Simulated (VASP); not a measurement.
Input file:

```
PREC = Accurate
ENCUT = 520
EDIFF = 1E-7
ISMEAR = 0
SIGMA = 0.05
LREAL = F
LASPH = T
NELM = 60
ALGO = Normal
ISIF = 2
LWAVE = F
LCHARG = T
LDIPOL = T
IDIPOL = 3
DIPOL = 0.5 0.5 0.501
LVHAR = T
LVACPOTAV = T
KPAR = 8
```

Command:

```sh
cat potpaw_LDA.64/Si/POTCAR potpaw_LDA.64/H/POTCAR > POTCAR
mpirun -np 8 vasp_std > vasp.out
```

All numbers below come from Kohn-Sham DFT of a periodic cell, LDA, VASP PAW LDA potentials, recommended (VASP 6.6.1).

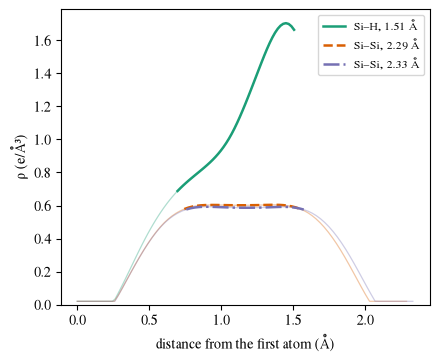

Si$_{8}$H (slab). Valence electron density along straight lines between neighbouring atoms. Thin, pale parts lie inside the atomic spheres.

The density is the valence pseudo-density of a PAW calculation; it isn't the true density close to the nuclei.

What can be read from the curves?

Answer. Si–H (1.51 Å): ρ at the midpoint is about 0.74 e/Å³.
Si–Si (2.29 Å): the density is about 0.6 e/Å³ at the midpoint.
Si–Si (2.33 Å): ρ at the midpoint is about 0.59 e/Å³.

Time and hardware: the VASP run behind this needed 8.5 min of wall time on 8 MPI ranks of Intel Xeon Platinum 8259CL (Skylake/Cascade Lake). The host was shared with other jobs.
